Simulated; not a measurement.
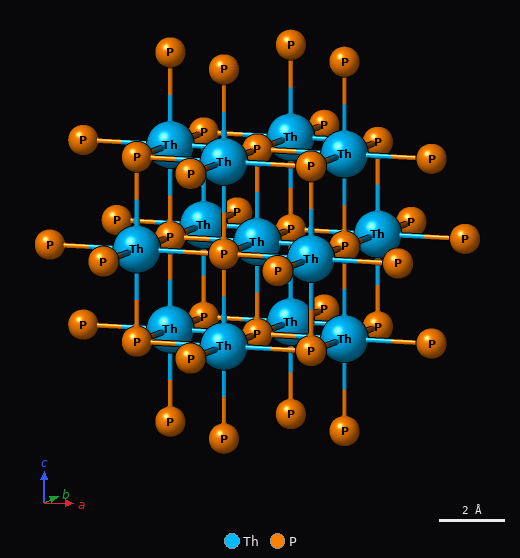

The starting point is a crystal of ThP (built on the rocksalt type). The picture is a ball-and-stick view of the conventional cell (4 times the calculation's cell), seen slightly off an axis. Lengths and directions refer to the drawn axes.

These are results of DFT LDA, scalar-relativistic, plane waves, PAW, not measurements. Set-up: plane-wave cutoff 420 eV; k-point mesh 10 × 10 × 10; occupations gaussian; smearing width 0.05 eV; no spin polarisation.

Change: The cell is strained by +3.0 % along a and none across it (volume +2.9 %), the atoms keeping their fractional coordinates. No relaxation follows.

Predict the response.

Answer. Energy change: +17.9 meV per atom. Pressure: −0.2 GPa before, −3.2 GPa after. The principal stresses (compression positive) are −7.5 GPa along a and −1.1 GPa across it. All forces vanish by symmetry. It is metallic before and after. Near-neighbour distances before and after: P–Th 2.889 → 2.887 to 2.974 Å. The space group (tolerance 0.01 Å) goes from Fm-3m (No. 225) to I4/mmm (No. 139).

The changed structure in the same view:

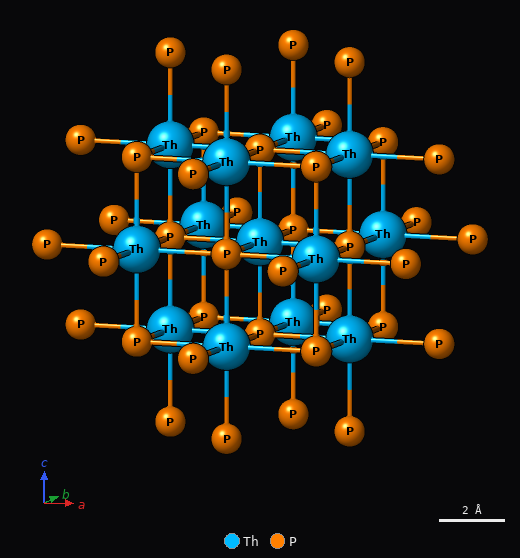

Of two timed runs behind this (LDA single point; inputs of 2 atoms), the shorter took 1.3 s of wall time and the longer 5.2 s, on 4 threads of Arm Neoverse N1. Launch command: `dft run input.yaml --threads 4 --pin off --max-ram 4096MiB --backend cpu --events-out ev --progress --plain --runs-dir out`. The hosts were shared, so the times are rough. The program was a development build.
